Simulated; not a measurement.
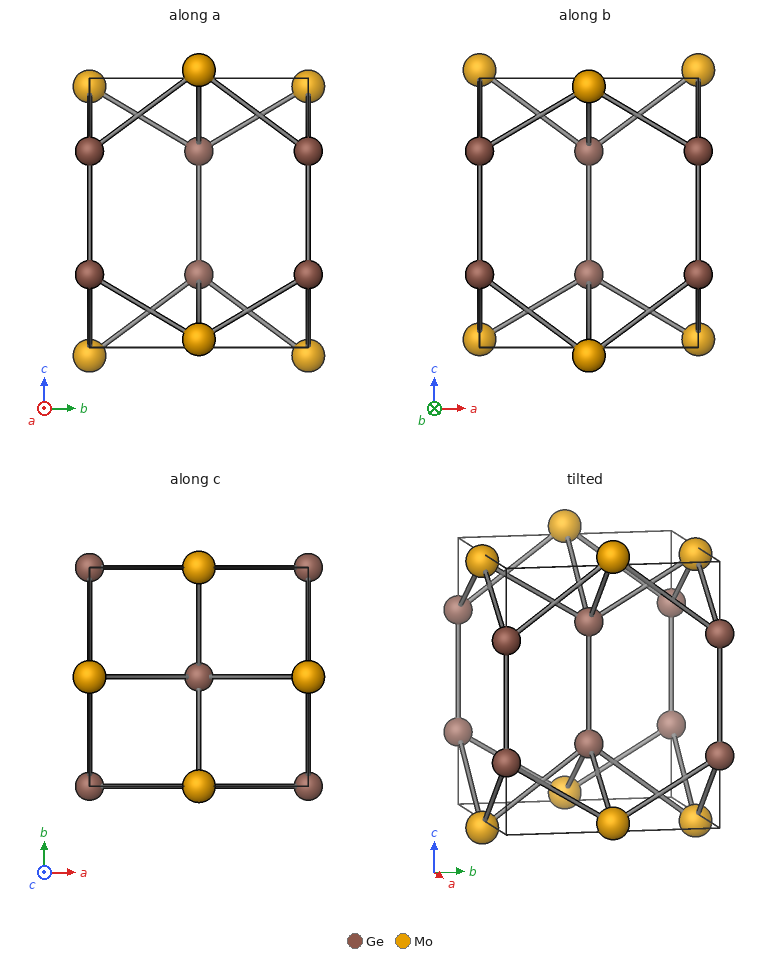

Crystal structure, ball-and-stick style, seen along the a axis, along the b axis, along the c axis and slightly off an axis. The frame is the conventional unit cell; atoms at its boundary are shown with their periodic copies.

Lattice parameters: a = 4.438 Å, b = 4.438 Å, c = 5.463 Å, α = 90.00°, β = 90.00°, γ = 90.00°.

Put the structure into a table of Wyckoff sites, with free fractional coordinates to two decimals.

Space group P4/nmm:1 (No. 129).
| atom | site | x | y | z |
| --- | --- | --- | --- | --- |
| Ge | 4f | 0.50 | 0.50 | 0.73 |
| Mo | 2c | 0.50 | 0.00 | 0.97 |

The structure comes from a random cell made by a generator, so it need not be a real form of the compound. Earlier steps of the study may have refined or changed the cell and positions. It went into a calculation with the program.

Time and hardware: the PBE single point behind this (6 atoms in its input) took 21 s (wall time) on one thread of AMD EPYC 7R43 (Zen 3), with a peak memory of 0.51 GiB. The host was shared with other jobs. The program was a development build.
